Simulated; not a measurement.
LaP: several calculations on one system

### Relaxation

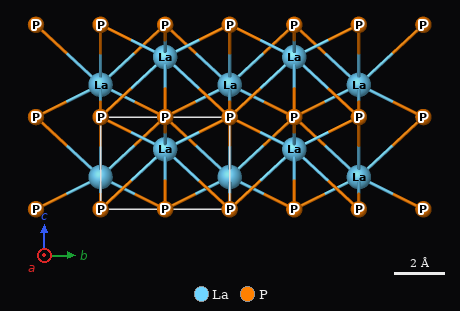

Starting structure of solid LaP (built on the PbO type). The picture is a ball-and-stick view of the cell of the calculation, repeated 1 × 2 × 2 with one cell outlined, seen along the a axis.

Case: volume × 0.980.

The calculation used DFT PBE, scalar-relativistic, plane waves, PAW.

Input file:
```yaml
crystal:
  lattice:
    - [5.1811854314, 0.0, 0.0]
    - [0.0, 5.1811854314, 0.0]
    - [0.0, 0.0, 3.700288058]
  atoms:
    - { symbol: La, position: [0.5, 0.0, 0.3497536863] }
    - { symbol: La, position: [0.0, 0.5, 0.6502463137] }
    - { symbol: P, position: [0.0, 0.0, 0.0] }
    - { symbol: P, position: [0.5, 0.5, 0.0] }
basis:
  ecutwfc: 420
  ecutrho_ratio: 4
kpoints:
  mp_grid: { grid: [8, 8, 10] }
hamiltonian:
  xc: pbe
scf:
  occupations: { method: gaussian, width: 0.05 }
output:
  forces: true
  stress: true
  eigenvalues: true
relax:
  f_tol: 0.01
  max_steps: 40
  cell: { stress_tol: 0.1, fix: [volume] }
```

Launched with:
```bash
dft run input.yaml --threads 2 --pin off --max-ram 2662MiB --backend cpu --events-out ev --progress --plain --runs-dir out
```

What does the optimiser find from here?

Answer. Over 2 accepted moves (3 points after the start) the energy falls by 0.8 meV per atom. The largest force component goes from 0.096 to 0.00079 eV/Å. Pressure: 1.48 GPa at the start and 1.01 GPa at the end. At 1 point the geometry stayed and the basis and grid were re-selected for the new cell (energy shift of less than 0.05 meV per atom at most each time). The largest moves relative to the cell, 0.027 Å, are those of La1 and La2. La1 goes along +c. P stays in place. The drawn cell changes at constant volume: a = b 5.181 → 5.193 Å (+0.2 %), c 3.700 → 3.684 Å (−0.4 %). Near-neighbour distances that change, for instance: La1–P3 3.536 → 3.514 Å, La1–P3 (another image) 2.896 → 2.910 Å. The space group stays P4/nmm (No. 129). The run took 26 s on 2 threads of Arm Neoverse V2, with other jobs on the host, peak memory 0.48 GiB.

Final geometry:

```
CELL_PARAMETERS angstrom
5.19277 0.00000 0.00000
0.00000 5.19277 0.00000
0.00000 0.00000 3.68379
ATOMIC_POSITIONS crystal
La 0.50000 0.00000 0.35702
La 0.00000 0.50000 0.64298
P 0.00000 0.00000 0.00000
P 0.50000 0.50000 0.00000
```

### Relaxation

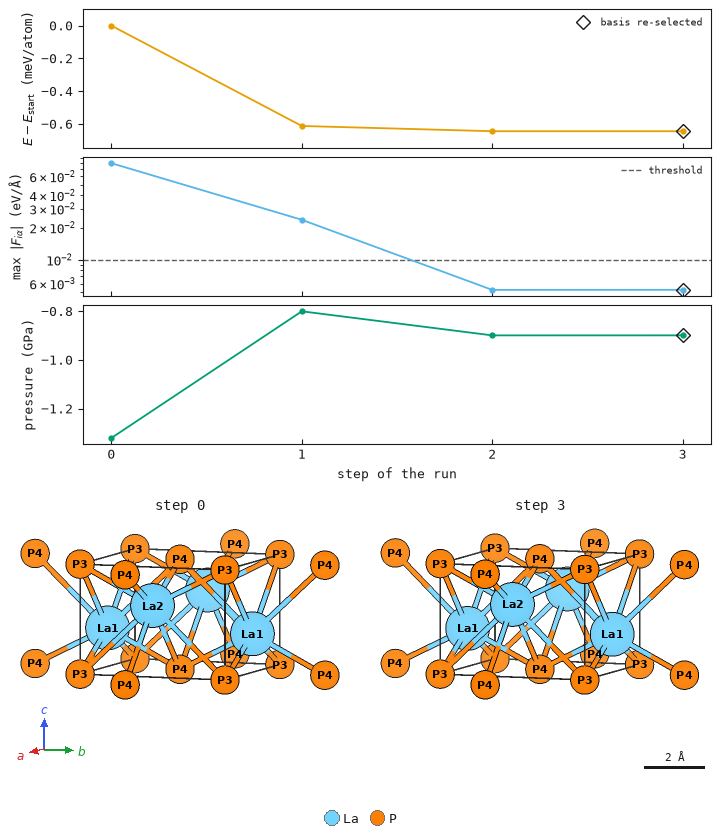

First and last geometry of a relaxation of a crystal of LaP (built on the PbO type), with the history of the run. Style: ball-and-stick. Shown: the cell of the calculation, slightly off an axis.

Case: volume × 1.020.

All numbers below come from DFT PBE, scalar-relativistic, plane waves, PAW.

The input:
```yaml
crystal:
  lattice:
    - [5.2507398442, 0.0, 0.0]
    - [0.0, 5.2507398442, 0.0]
    - [0.0, 0.0, 3.7499622815]
  atoms:
    - { symbol: La, position: [0.5, 0.0, 0.3497536863] }
    - { symbol: La, position: [0.0, 0.5, 0.6502463137] }
    - { symbol: P, position: [0.0, 0.0, 0.0] }
    - { symbol: P, position: [0.5, 0.5, 0.0] }
basis:
  ecutwfc: 420
  ecutrho_ratio: 4
kpoints:
  mp_grid: { grid: [8, 8, 10] }
hamiltonian:
  xc: pbe
scf:
  occupations: { method: gaussian, width: 0.05 }
output:
  forces: true
  stress: true
  eigenvalues: true
relax:
  f_tol: 0.01
  max_steps: 40
  cell: { stress_tol: 0.1, fix: [volume] }
```

Run as
```bash
dft run input.yaml --threads 2 --pin off --max-ram 2662MiB --backend cpu --events-out ev --progress --plain --runs-dir out
```

Question: Read the history and describe the run.

Answer: It converged. After 2 accepted moves (3 points after the start) the energy has fallen by 0.6 meV per atom. Largest force component: 0.08 eV/Å at the start, 0.0052 eV/Å at the end. The pressure goes from −1.32 to −0.90 GPa. The SCF was repeated once at an unchanged geometry on a basis and grid sized afresh for the cell, which shifted the energy by less than 0.05 meV per atom at most. The largest moves relative to the cell, 0.024 Å, are those of La1 and La2. La1 goes along −c. P stays in place. The drawn cell changes at constant volume: a = b 5.251 → 5.238 Å (−0.2 %), c 3.750 → 3.768 Å (+0.5 %). Among the contacts that change: La1–P3 3.583 → 3.603 Å, La1–P3 (another image) 2.935 → 2.921 Å. The space group stays P4/nmm (No. 129).

| step | E − E(0), meV/atom | largest force component, eV/Å | pressure, GPa | note |
| --- | --- | --- | --- | --- |
| 0 | 0.00 | 0.0799 | -1.32 |  |
| 1 | -0.61 | 0.0236 | -0.80 |  |
| 2 | -0.64 | 0.0052 | -0.90 |  |
| 3 | -0.64 | 0.0052 | -0.90 | same geometry, new basis |

### A change

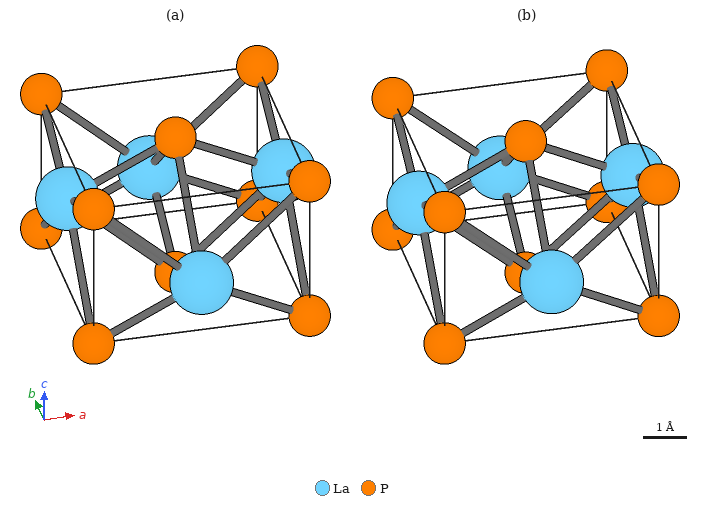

Left: crystalline LaP (built on the PbO type). Right: the same structure after one change, at the same scale. Style: ball-and-stick. Shown: the cell of the calculation, from a free direction.

The calculation used DFT PBE, scalar-relativistic, plane waves, PAW. Set-up: plane-wave cutoff 420 eV; k-point mesh 8 × 8 × 10; occupations gaussian; smearing width 0.05 eV; no spin polarisation.

### What was changed?

The volume is changed by −4.0 %. The cell's shape and the atoms are relaxed at that volume.

### What does the change do?

It costs 6.6 meV per atom. The pressure goes from 0.0 to 2.1 GPa. The drawn cell changes as follows: a = b 5.216 → 5.168 Å (−0.9 %), c 3.725 → 3.643 Å (−2.2 %); the volume changes by −4.0 %. The largest moves relative to the cell, 0.052 Å, are those of La atoms. P stays in place. Near-neighbour distances before and after: La–P 3.559 → 3.470 Å, La–P 2.915 → 2.905 Å. The space group stays P4/nmm (No. 129).
